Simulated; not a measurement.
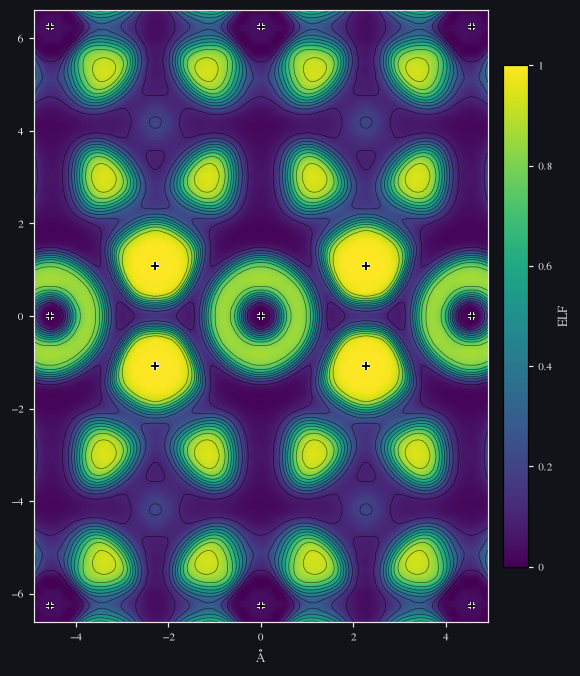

The ELF on a plane through atoms (crosses mark nuclei in the plane).

Computed with an electronic-structure code, DFT, r2SCAN+rVV10, plane waves, PAW.

Candidates:
A. LaAlH₆, a = 4.56 Å, b = 4.56 Å, c = 12.51 Å, α = 90.00°, β = 90.00°, γ = 120.00°. Space group R-3m; a cell that goes back to a database of computed crystals (as listed there, or changed since), not necessarily the ambient phase; started from the MgTiF6-148 prototype, which need not be the ambient phase.
B. ZnGeAs₂, a = 4.01 Å, b = 7.97 Å, c = 5.62 Å, α = 90.00°, β = 90.00°, γ = 90.00°. Space group Pmn2₁; started from the II-IV-V2 ordering on zincblende lattice prototype, which need not be the ambient phase.

Question: Which system is this?

Answer: Candidate A: LaAlH₆ on the (100) plane of the conventional cell, which holds La, Al and H. La–H (2.52 Å): the ELF climbs to about 1 towards the hydrogen; an ionic contact to a hydride ion.

Wall times with 8 atoms in the input: r2SCAN+rVV10 relaxation, 23 s; r2SCAN+rVV10 single point, 74 s. They ran on 4 threads of Arm Neoverse V1. Each time covers all that its run computed. The hosts were shared, so the times are rough. The program was a development build.
